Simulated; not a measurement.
# Ga2SSe monolayer in a perpendicular field

Wanted: the out-of-plane response of the Ga2SSe monolayer. A positive field points along +c.

Method: plane-wave DFT, PBE-D3(BJ), built-in PAW.

**1. Starting point**

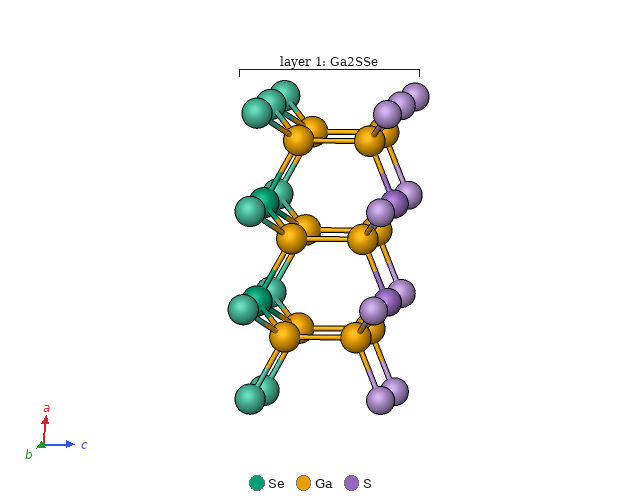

The cell as given, from the side, with the c axis across the page (selenium teal, gallium orange, sulfur purple). 2×1×1 cells are drawn. Some periodic images of atoms are drawn too.

The cell holds 4 atoms: 1 Se, 2 Ga and 1 S. Its edges and angles: a = 3.705 Å, b = 3.705 Å, c = 39.980 Å, α = 90.0°, β = 90.0°, γ = 120.0°. Vacuum lies along c.

**2. Relaxation**

The starting cell is a guess, so the in-plane lattice and the atoms are relaxed first, with the slab cut off from its images along the normal.

File input.yaml:

```yaml
crystal:
  lattice:
    - [3.705, 0.0, 0.0]
    - [-1.8525, 3.208624121, 0.0]
    - [0.0, 0.0, 39.9796752993]
  atoms:
    - { symbol: Se, position: [0.3333333333, 0.6666666667, 0.4439755918] }
    - { symbol: Ga, position: [0.0, 0.0, 0.4738532182] }
    - { symbol: Ga, position: [0.0, 0.0, 0.5348842291] }
    - { symbol: S, position: [0.3333333333, 0.6666666667, 0.5560244082] }
  periodic: [true, true, false]
kpoints:
  mp_grid: { grid: [12, 12, 1] }
hamiltonian:
  xc: pbe
  dispersion: d3bj
scf:
  occupations: { method: fermi_dirac, width: 0.05 }
  convergence: { dr2_threshold: 1.0e-09 }
relax:
  f_tol: 0.004
  max_steps: 90
  cell: {}
output:
  write_potential: true
  write_density: true
  volumetric_format: npy
```

On the command line:

```bash
> dft run input.yaml --threads 2 --pin off --max-ram 3072MiB --backend cpu --events-out ev --progress --plain --runs-dir out
```

Numbers of over 12 decimals in the logs are rounded to 6 here.

The program printed:

```text
Warning: relax.cell: scf.convergence.dr2_threshold = 1e-9 eV is looser than the 1.90784173627e-10 eV advised for a relaxation that steers and ends on the stress (1e-10 eV for each atom of the cell: 4, times the square of relax.cell.stress_2d_tol = 0.05 N/m over 14.5 Å (the atoms' height at the walk's start and 5 Å past either face), 3.453e-2 GPa, over a crystal's default 0.05). What an SCF threshold leaves in a stress goes as its square root, and in the free energy as the threshold itself, and one threshold admits the most on a small cell: [figures from the program's tests cut] Set scf.convergence.dr2_threshold to 1.90784173627e-10 eV or tighter. [rest of the remark cut]
Engine: dft, aarch64-unknown-linux-gnu
Pseudopotentials: kind: paw
Pseudopotential: Se, paw, valence charge 16, recommended cutoff 420 eV (normal), Se.paw
Pseudopotential: Ga, paw, valence charge 13, recommended cutoff 420 eV (normal), Ga.paw
Pseudopotential: S, paw, valence charge 6, recommended cutoff 420 eV (normal), S.paw
Functional definition: PBE
  parameter kappa = 0.804
  parameter beta = 0.066725
  exchange = pbe_x(kappa = kappa, mu = beta*pi^2/3)
  correlation = pbe_c(beta = beta)
Crystal: 4 atoms, lattice volume = 475.276 Å³
Basis set: ecut = 420 eV, 9313 PW (Γ), exchange–correlation on 50×50×540 points (8 copies of the dense FFT grid, shifted against one another)
Bands: 29, of which v1, the nominal top of the filled ones, is band 24 counted from 1 (23 counted from 0)
Symmetry: 6 space group operations
Space group: P3m1 (ITA 156), of the structure as read, at distance tolerance 7.8e-5 Å
k-points: 19 of 144 (time reversal used)
Non-local potential: Se, projectors of the file, l = 0: 2, l = 1: 2, l = 2: 3, l = 3: 1
Non-local potential: Ga, projectors of the file, l = 0: 2, l = 1: 2, l = 2: 3, l = 3: 1
Non-local potential: S, projectors of the file, l = 0: 2, l = 1: 2, l = 2: 2
PAW form: soft (Blöchl's): semilocal exchange-correlation on the pseudo side does not see the compensation charge
PAW one-centre angular grid: Se, 590 points (default); XC on 64 Gauss nodes
PAW one-centre angular grid: Ga, 590 points (default); XC on 64 Gauss nodes
PAW one-centre angular grid: S, 110 points (default); XC on 64 Gauss nodes
Initial density: superposition of atomic densities (neutral atoms: chi_scale 0, normalization atom), corrected by the library's trained network
Initial wavefunctions: pseudopotential atomic-orbital guess
Functional: x = pbe(κ = 0.804, μ = 0.219515), c = pbe(β = 0.066725)
SCF iter   1: F=—  HF=-13940.348398 eV  |F-HF|=—  |Δ(HF+E_count)|=         —  Δρ=9.59e-4  dr2=1.85e-2  ethr=1.77e-3  ⟨swp⟩=11.4  Hψ=3468  notcnv=0
preconditioner: auto → Resta (q_TF=auto, 1.862 Å⁻¹)  ε∞=1.5  [insulator: Δε(μ)=1.584 eV  Ē_g=14.385 eV  σ=0.050 eV  W_gap=1.00  n_scr=22 (ndim 8)  ℏωp=10.5 eV  f_vac=0.792  D(μ)=0.00/eV (n_scr^D=0)  ε∞_Penn≈1.5  vacuum switching on, ρ_ref=1.5e-2 e/Å³]
SCF iter   2: F=—  HF=-13940.352443 eV  |F-HF|=—  |Δ(HF+E_count)|=   4.04e-3  Δρ=8.77e-4  dr2=4.74e-2  ethr=3.86e-5  ⟨swp⟩=3.9  Hψ=1303  notcnv=0  defer=13
SCF iter   3: F=—  HF=-13940.347017 eV  |F-HF|=—  |Δ(HF+E_count)|=   5.43e-3  Δρ=2.66e-4  dr2=1.00e-3  ethr=3.86e-5  ⟨swp⟩=3.4  Hψ=795  notcnv=0  defer=13
SCF iter   4: F=—  HF=-13940.347493 eV  |F-HF|=—  |Δ(HF+E_count)|=   4.77e-4  Δρ=1.17e-4  dr2=1.33e-4  ethr=2.08e-6  ⟨swp⟩=3.4  Hψ=1220  notcnv=0  defer=13
SCF iter   5: F=—  HF=-13940.347560 eV  |F-HF|=—  |Δ(HF+E_count)|=   6.69e-5  Δρ=4.92e-5  dr2=1.13e-5  ethr=2.78e-7  ⟨swp⟩=2.8  Hψ=1004  notcnv=0  defer=13
SCF iter   6: F=—  HF=-13940.347599 eV  |F-HF|=—  |Δ(HF+E_count)|=   3.83e-5  Δρ=1.36e-5  dr2=1.94e-6  ethr=2.35e-8  ⟨swp⟩=3.1  Hψ=1069  notcnv=0  defer=13
SCF iter   7: F=—  HF=-13940.347610 eV  |F-HF|=—  |Δ(HF+E_count)|=   1.15e-5  Δρ=4.94e-6  dr2=1.37e-7  ethr=4.05e-9  ⟨swp⟩=2.6  Hψ=864  notcnv=0  defer=12
SCF iter   8: F=—  HF=-13940.347610 eV  |F-HF|=—  |Δ(HF+E_count)|=   1.74e-7  Δρ=1.50e-6  dr2=1.09e-8  ethr=2.85e-10  ⟨swp⟩=3.2  Hψ=1154  notcnv=0  defer=12
SCF iter   9: F=—  HF=-13940.347610 eV  |F-HF|=—  |Δ(HF+E_count)|=   1.65e-8  Δρ=6.05e-7  dr2=2.00e-9  ethr=2.26e-11  ⟨swp⟩=2.7  Hψ=1143  notcnv=0  defer=12
SCF iter  10: F=-13940.347610 eV  HF=-13940.347610 eV  |F-HF|=2.38e-9  |Δ(HF+E_count)|=   3.64e-9  Δρ=1.55e-7  dr2=8.66e-11  ethr=2.08e-12  ⟨swp⟩=10.4  Hψ=4070  notcnv=0
SCF 1 converged in 10 iterations: F = -13940.347610 eV  dr2 = 8.66e-11
  greatest PAW one-centre occupation: 1.000 electrons in one spin orbital (limit 2), on the Se atom at site 0 (counted from 0), in its partial waves of l = 2
relax step   1: F+E_penalty+E_count = -13940.34761031 eV  Δ(F+E_penalty+E_count) = +0.000e0 eV  max|allowed force component| = 1.383e0 eV/Å  Δτ_max = 0.0000 Å  P = +1.752 N/m  Ω = 475.276 Å³  fix = [c, alpha, beta]  reactions: c +0.000 N/m  (10 SCF iters, accepted)
Crystal: 4 atoms, lattice volume = 466.974 Å³
Basis set: ecut = 420 eV, 9109 PW (Γ), exchange–correlation on 50×50×540 points (8 copies of the dense FFT grid, shifted against one another)
Initial density: handed on by an earlier stage of this run
Initial wavefunctions: those handed on with the density
iter 1 solved again at ethr=2.09e-4 eV; its pass at ethr=3.10e-3 eV (dr2=1.00e-1 eV) is discarded
SCF iter   1: F=—  HF=-13940.506148 eV  |F-HF|=—  |Δ(HF+E_count)|=         —  Δρ=2.90e-3  dr2=9.79e-2  ethr=2.09e-4  ⟨swp⟩=2.2  Hψ=3791  notcnv=0
preconditioner: auto → Resta (q_TF=auto, 1.867 Å⁻¹)  ε∞=1.6  [insulator: Δε(μ)=2.061 eV  Ē_g=14.252 eV  σ=0.050 eV  W_gap=1.00  n_scr=22 (ndim 8)  ℏωp=10.6 eV  f_vac=0.786  D(μ)=0.00/eV (n_scr^D=0)  ε∞_Penn≈1.6  vacuum switching on, ρ_ref=1.5e-2 e/Å³]
SCF iter   2: F=—  HF=-13940.506609 eV  |F-HF|=—  |Δ(HF+E_count)|=   4.61e-4  Δρ=2.25e-3  dr2=1.52e-1  ethr=2.04e-4  ⟨swp⟩=5.6  Hψ=1135  notcnv=0  defer=2
SCF iter   3: F=—  HF=-13940.490679 eV  |F-HF|=—  |Δ(HF+E_count)|=   1.59e-2  Δρ=1.24e-3  dr2=1.85e-2  ethr=2.04e-4  ⟨swp⟩=4.7  Hψ=1041  notcnv=0  defer=14
SCF iter   4: F=—  HF=-13940.487792 eV  |F-HF|=—  |Δ(HF+E_count)|=   2.89e-3  Δρ=6.80e-4  dr2=2.00e-3  ethr=3.85e-5  ⟨swp⟩=3.5  Hψ=1054  notcnv=0  defer=15
SCF iter   5: F=—  HF=-13940.487601 eV  |F-HF|=—  |Δ(HF+E_count)|=   1.91e-4  Δρ=1.88e-4  dr2=1.24e-4  ethr=4.17e-6  ⟨swp⟩=2.4  Hψ=811  notcnv=0  defer=15
SCF iter   6: F=—  HF=-13940.487623 eV  |F-HF|=—  |Δ(HF+E_count)|=   2.21e-5  Δρ=5.01e-5  dr2=1.44e-5  ethr=2.59e-7  ⟨swp⟩=2.6  Hψ=1033  notcnv=0  defer=15
SCF iter   7: F=—  HF=-13940.487642 eV  |F-HF|=—  |Δ(HF+E_count)|=   1.97e-5  Δρ=1.20e-5  dr2=5.28e-7  ethr=3.01e-8  ⟨swp⟩=2.7  Hψ=874  notcnv=0  defer=15
[...]
SCF iter   3: F=—  HF=-13940.490184 eV  |F-HF|=—  |Δ(HF+E_count)|=   1.51e-3  Δρ=2.64e-4  dr2=5.60e-4  ethr=9.45e-6  ⟨swp⟩=3.5  Hψ=893  notcnv=0
SCF iter   4: F=—  HF=-13940.490084 eV  |F-HF|=—  |Δ(HF+E_count)|=   9.94e-5  Δρ=4.69e-5  dr2=1.13e-5  ethr=1.17e-6  ⟨swp⟩=2.4  Hψ=959  notcnv=0  defer=1
SCF iter   5: F=—  HF=-13940.490104 eV  |F-HF|=—  |Δ(HF+E_count)|=   1.92e-5  Δρ=1.57e-5  dr2=1.62e-6  ethr=2.35e-8  ⟨swp⟩=3.2  Hψ=1216  notcnv=0  defer=1
SCF iter   6: F=—  HF=-13940.490117 eV  |F-HF|=—  |Δ(HF+E_count)|=   1.39e-5  Δρ=6.37e-6  dr2=5.08e-7  ethr=3.37e-9  ⟨swp⟩=2.6  Hψ=971  notcnv=0  defer=1
SCF iter   7: F=—  HF=-13940.490117 eV  |F-HF|=—  |Δ(HF+E_count)|=   3.03e-8  Δρ=2.20e-6  dr2=5.06e-8  ethr=1.06e-9  ⟨swp⟩=2.7  Hψ=779  notcnv=0  defer=1
SCF iter   8: F=—  HF=-13940.490117 eV  |F-HF|=—  |Δ(HF+E_count)|=   1.25e-9  Δρ=1.03e-6  dr2=2.74e-9  ethr=1.05e-10  ⟨swp⟩=3.4  Hψ=978  notcnv=0  defer=1
SCF iter   9: F=-13940.490117 eV  HF=-13940.490117 eV  |F-HF|=3.06e-10  |Δ(HF+E_count)|=   2.75e-9  Δρ=3.25e-7  dr2=3.42e-10  ethr=2.08e-12  ⟨swp⟩=10.3  Hψ=4093  notcnv=0
SCF 3 converged in 9 iterations: F = -13940.490117 eV  dr2 = 3.42e-10
relax step   3: F+E_penalty+E_count = -13940.49011740 eV  Δ(F+E_penalty+E_count) = -2.460e-3 eV  max|allowed force component| = 3.859e-2 eV/Å  Δτ_max = 0.0122 Å  P = +0.130 N/m  Ω = 468.371 Å³  energy of the carried Pulay correction = +2.644e-4 eV  fix = [c, alpha, beta]  reactions: c +0.000 N/m  (9 SCF iters, accepted)
[...]
relax step   4: F+E_penalty+E_count = -13940.49022472 eV  Δ(F+E_penalty+E_count) = -1.073e-4 eV  max|allowed force component| = 1.004e-2 eV/Å  Δτ_max = 0.0017 Å  P = +0.057 N/m  Ω = 468.921 Å³  energy of the carried Pulay correction = +2.432e-4 eV  fix = [c, alpha, beta]  reactions: c +0.000 N/m  (7 SCF iters, accepted)
[...]
relax step   5: F+E_penalty+E_count = -13940.49022436 eV  Δ(F+E_penalty+E_count) = +3.622e-7 eV  max|allowed force component| = 6.893e-3 eV/Å  Δτ_max = 0.0006 Å  P = -0.001 N/m  Ω = 469.381 Å³  energy of the carried Pulay correction = +2.255e-4 eV  fix = [c, alpha, beta]  reactions: c -0.000 N/m  (6 SCF iters, accepted)
[...]
relax step   6: F+E_penalty+E_count = -13940.49022895 eV  Δ(F+E_penalty+E_count) = -4.588e-6 eV  max|allowed force component| = 6.073e-4 eV/Å  Δτ_max = 0.0004 Å  P = -0.001 N/m  Ω = 469.317 Å³  energy of the carried Pulay correction = +2.279e-4 eV  fix = [c, alpha, beta]  reactions: c -0.000 N/m  (5 SCF iters, accepted)
Initial wavefunctions: pseudopotential atomic-orbital guess (no wavefunctions were taken with the density)
iter 1 solved again at ethr=2.90e-7 eV; its pass at ethr=3.10e-3 eV (dr2=1.39e-4 eV) is discarded
SCF iter   1: F=—  HF=-13940.489978 eV  |F-HF|=—  |Δ(HF+E_count)|=         —  Δρ=5.82e-6  dr2=5.74e-8  ethr=2.90e-7  ⟨swp⟩=4.9  Hψ=5609  notcnv=0
eigensolver tolerance schedule: the retry pair's looser diagonalisation over-reported the residual by 2426.74 of it (diagonalisation noise at 0.29 of the residual, at the tolerance the schedule requests for it); recorded, not acted on — ethr = c·dr2/N_el stays at c = 1.0e-1
SCF iter   2: F=—  HF=-13940.490011 eV  |F-HF|=—  |Δ(HF+E_count)|=   3.30e-5  Δρ=4.85e-6  dr2=4.91e-8  ethr=1.20e-10  ⟨swp⟩=4.5  Hψ=1710  notcnv=0
SCF iter   3: F=—  HF=-13940.490011 eV  |F-HF|=—  |Δ(HF+E_count)|=   2.13e-8  Δρ=1.09e-6  dr2=5.31e-8  ethr=1.02e-10  ⟨swp⟩=2.0  Hψ=912  notcnv=0
SCF iter   4: F=—  HF=-13940.490011 eV  |F-HF|=—  |Δ(HF+E_count)|=   1.01e-9  Δρ=1.00e-6  dr2=5.91e-8  ethr=1.02e-10  ⟨swp⟩=3.4  Hψ=1033  notcnv=0
SCF iter   5: F=—  HF=-13940.490011 eV  |F-HF|=—  |Δ(HF+E_count)|=   6.22e-9  Δρ=3.39e-7  dr2=5.07e-9  ethr=1.02e-10  ⟨swp⟩=1.5  Hψ=574  notcnv=0
SCF iter   6: F=-13940.490011 eV  HF=-13940.490011 eV  |F-HF|=1.38e-10  |Δ(HF+E_count)|=  3.95e-10  Δρ=9.90e-8  dr2=1.29e-10  ethr=2.08e-12  ⟨swp⟩=12.2  Hψ=4743  notcnv=0
SCF 7 converged in 6 iterations: F = -13940.490011 eV  dr2 = 1.29e-10
relax step   7: F+E_penalty+E_count = -13940.49001100 eV  Δ(F+E_penalty+E_count) = +2.180e-4 eV  max|allowed force component| = 5.619e-4 eV/Å  Δτ_max = 0.0000 Å  P = -0.001 N/m  Ω = 469.317 Å³  fix = [c, alpha, beta]  reactions: c -0.000 N/m  stress off target by 1.08e-3 N/m on what of the cell is left free  SCF on the basis re-selected at this cell (its energy is not comparable with the rows above)  (6 SCF iters)
basis re-selected at this cell: Δ(F+E_penalty+E_count) = +2.180e-4 eV, ΔP = -0.001 N/m vs the last step (what re-selecting the basis moved, of the pressure what is left beyond the Pulay correction that the steps carried, after the strain that the cell walked since its last selection, with what the two solves' SCF thresholds leave and, on support functions, any second-order correction that the steps lacked; it is no m [...]
WARN: The output density's exchange-correlation potential varies sharply where the density is thin. Do not read a vacuum level from v_tot or v_xc, or from such a field of the output density. On a cell that repeats whose density bears no net charge and no dipole along the vacuum's axis use v_es (v_loc + v_h of the components); under efield.dipole_correction with no amplitude use v_es + v_field, which holds any externa [...]
SCF converged after 6 iterations
Free energy (F): -13940.490011 eV
Harris-Foulkes:  -13940.490011 eV  (|F-HF|=1.38e-10)
Internal energy: -13940.490011 eV  (E = F + TS)
E sigma→0 (E₀):  -13940.490011 eV
Fermi energy:    -4.852524 eV
--- Per-component energies (eV) ---
  E_band       = -1128.076545
  E_kinetic    = 455.486659
  E_local      = -146831.785484  (includes V_loc(G=0)·N_el)
  E_nonlocal   = 282.569225
  E_hartree    = 72937.521033
  E_xc         = -338.759749
  E_vxc        = -300.516285  (∫ρ·V_xc dr)
  E_paw        = -6489.526984  (= ΣΔE_a)
  E_vpaw       = -608.873206  (= ΣTr[D̂ρ^β])
  E_aug_tail   = -0.000786  (compensation charges beyond the density's cutoff)
  E_ewald      = 66044.867619
  E_disp       = -0.861543  (pairwise vdW)
  E_smearing   = -0.000000  (= −TS)
  E_closure    = -0.000000  (closes the sum)
  Σ components = -13940.490011   (vs F -13940.490011, Δ=0.00e0)
--- Forces (eV/Å), atoms counted from 1 ---
  atom   1  Se     0.00000000     0.00000000     0.00037319
  atom   2  Ga     0.00000000    -0.00000000    -0.00036626
  atom   3  Ga     0.00000000    -0.00000000     0.00055531
  atom   4  S      0.00000000     0.00000000    -0.00056179
  max |Σ_I F_I| component: 4.44e-7 eV/Å
--- 2D stress c σ (N/m, compression-positive) ---
       -0.001078       0.000000      -0.000000
       -0.000000      -0.001078      -0.000000
       -0.000000      -0.000000      -0.000000
  P = ½ c Tr σ = -0.0011 N/m
--- Band table (eV; the first three rows and the last of 19) ---
  k-point 0: bands = [... 20 lower, -7.1197, -6.1540, -6.1392, -6.1392, -3.7963, -2.6170, -0.9585, -0.9585, ... 1 higher]
  k-point 1: bands = [... 20 lower, -7.2176, -6.7429, -6.2609, -6.0725, -3.3793, -2.1885, -1.2851 (-1.2851°), -0.8255, ... 1 higher]
  k-point 2: bands = [... 20 lower, -7.7327, -7.4649, -6.5605, -6.0504, -2.8264, -2.3261, -0.9869 (-0.9869°), -0.5454, ... 1 higher]
  k-point 18: bands = [... 20 lower, -9.5127, -8.1725, -7.4809, -7.4751, -3.3652, -2.4262, -1.1831, -0.3559, ... 1 higher]
  ° read free of the cell's end (the report's vacuum.weakly_bound_levels)
--- Relaxed structure (6 steps of the walk, 6 accepted, 1 SCFs on fresh bases) ---
  F+E_penalty+E_count = -13940.49001100 eV   max|allowed force component| = 5.619e-4 eV/Å   (the final SCF, on the basis selected at the relaxed cell)
  cell:  # Å, volume = 469.3173 Å³
    - [3.681700, 0.0, 0]
    - [-1.840850, 3.188445, 0]
    - [0, 0, 39.9796752993]
  atoms:
    - { symbol: Se, position: [0.333333, 0.666667, 0.442090] }
    - { symbol: Ga, position: [-1.6683910544964951e-18, -3.700743415524895e-17, 0.472647] }
    - { symbol: Ga, position: [-1.4073903502114364e-18, -3.700743415524895e-17, 0.533867] }
    - { symbol: S, position: [0.333333, 0.666667, 0.560133] }
```

It took 74 s on 2 threads of Arm Neoverse V2, shared host; peak memory 0.71 GiB; 2.4 min of CPU time.

Relaxation path:

```
step  energy less that of the first step (eV)  largest force component (eV/Å)  volume (Å³)
   1                                   0.0000                          1.3831       475.28
   2                                  -0.1400                          0.2050       466.97
   3                                  -0.1425                          0.0386       468.37
   4                                  -0.1426                          0.0100       468.92
   5                                  -0.1426                          0.0069       469.38
   6                                  -0.1426                          0.0006       469.32
  7*                                  -0.1424                          0.0006       469.32
```

Relaxation steps marked * repeat the geometry before them on a plane-wave basis chosen anew for their cell, so energy and pressure can jump there.

Forces are held to the 6 operations that the run works with; a distortion that breaks them can't arise in this run.

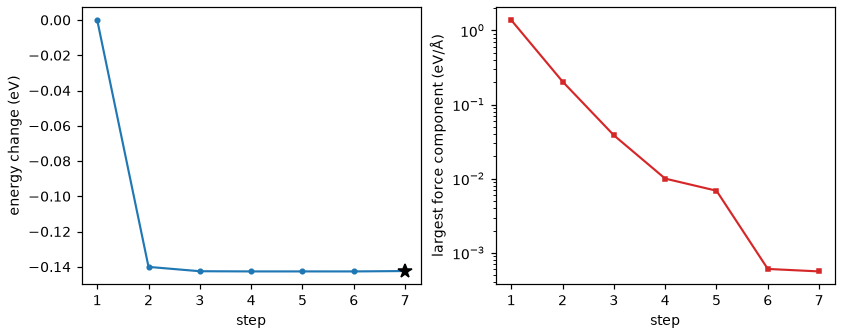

Energy and largest force along the relaxation. Stars mark steps on a basis chosen anew.

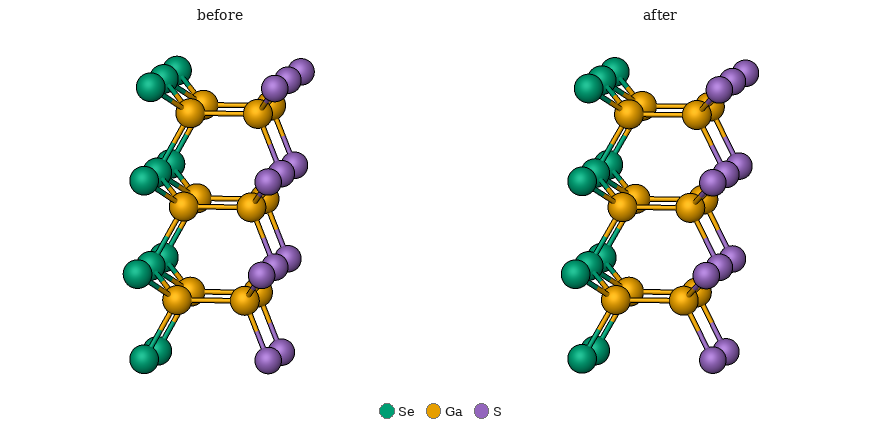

The structure before and after the relaxation, drawn at the same scale.

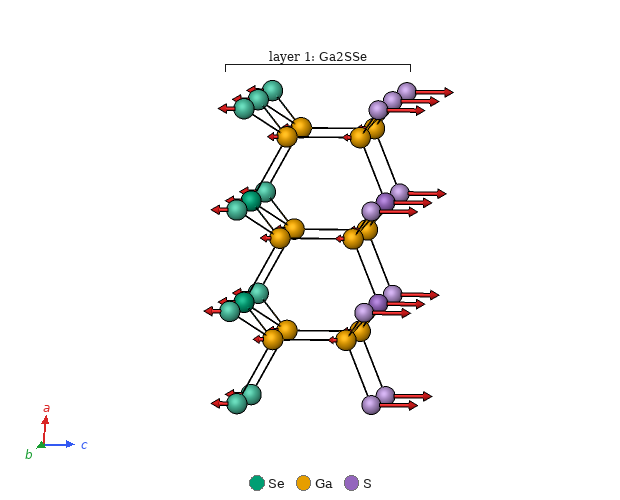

Displacements in the relaxation, exaggerated, measured against the changing cell; the longest in the cell stands for 0.16 Å. 2×1×1 cells are drawn. Some periodic images of atoms are drawn too.

```
cell as run  before  after  change
      a (Å)   3.705  3.682  -0.6 %
      b (Å)   3.705  3.682  -0.6 %
```

The atoms that moved most (Å, along periodic axes as changes of fractional coordinates times the final cell, across vacuum about the mean position):

```
atom     dx     dy      dz  length
  S4  0.000  0.000   0.164   0.164
 Se1  0.000  0.000  -0.075   0.075
 Ga2  0.000  0.000  -0.048   0.048
 Ga3  0.000  0.000  -0.041   0.041
```

The relaxed structure:

```xyz
4
Lattice="3.6817 0.0000 0.0000 -1.8408 3.1884 0.0000 0.0000 0.0000 39.9797" Properties=species:S:1:pos:R:3
Se    0.0000    2.1256   17.6746
Ga    0.0000    0.0000   18.8963
Ga    0.0000    0.0000   21.3438
S     0.0000    2.1256   22.3939
```

Numbers from this step:

| Item | Value |
| --- | --- |
| gap on the k-mesh | 2.245 eV |

The lattice constant a goes from 3.705 to 3.682 Å.

(Continued in part 2 of 2.)

[Logs are printed without paths, hosts, clocks, repeated set-up lines and the standing remarks that a program may print on its own settings, such as how far it seeks lower states.]

[Hosts, paths, dates, database ids (printed as entryN), source tags and the programs' standing remarks are cut or masked in the printed files.]

[Maps of the electrostatic potential energy from the program leave out the sawtooth potential of an applied field or a dipole correction, so their vacuum need not be flat; planar profiles and work functions include it.]
